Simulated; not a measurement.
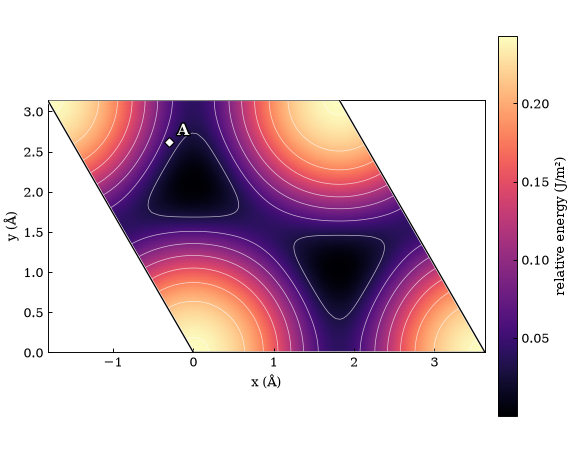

A bilayer of two NbTe₂ sheets of the 1H type (6 atoms in the cell). The upper layer of a bilayer is slid over the lower one; relaxed at each slide: the heights of all atoms; the origin of the map has Te6 above Te2. Places are given modulo a cell vector. The map is drawn in real space over the plane of the slide. The scan uses a 6 × 6 grid; 7 points were computed and 29 follow by symmetry. Energies are in J/m², from the lowest grid point. Level of theory: DFT PBE+D3(BJ), scalar-relativistic, plane waves, PAW. Settings: cutoff 420 eV, k-mesh 9×9×1, gaussian smearing 0.1 eV, no spin polarisation.

In the figure: a smooth colour map with a few white contour lines, the outline of one cell of the plane, the point A. Between grid points the surface is interpolated.

> Which way does the force act at A, and how strong is it?

A, at (2/6, 5/6) of the cell vectors, is not a stationary point. The computed force is 0.11 eV/Å in the plane, pointing down and right in the picture (components 0.10 and −0.05 eV/Å, for the cell of 11.41 Å², or 0.16 J/m² for each Å).

Cost: the run behind this (6 atoms in its input) took 14 min on one thread of Intel Xeon 6975P-C (Granite Rapids). Launch command: `dft run input.yaml --threads 1 --pin off --max-ram 3072MiB --backend cpu --events-out ev --progress --plain --runs-dir out`. The host was shared, so the time is rough. The program was a development build.
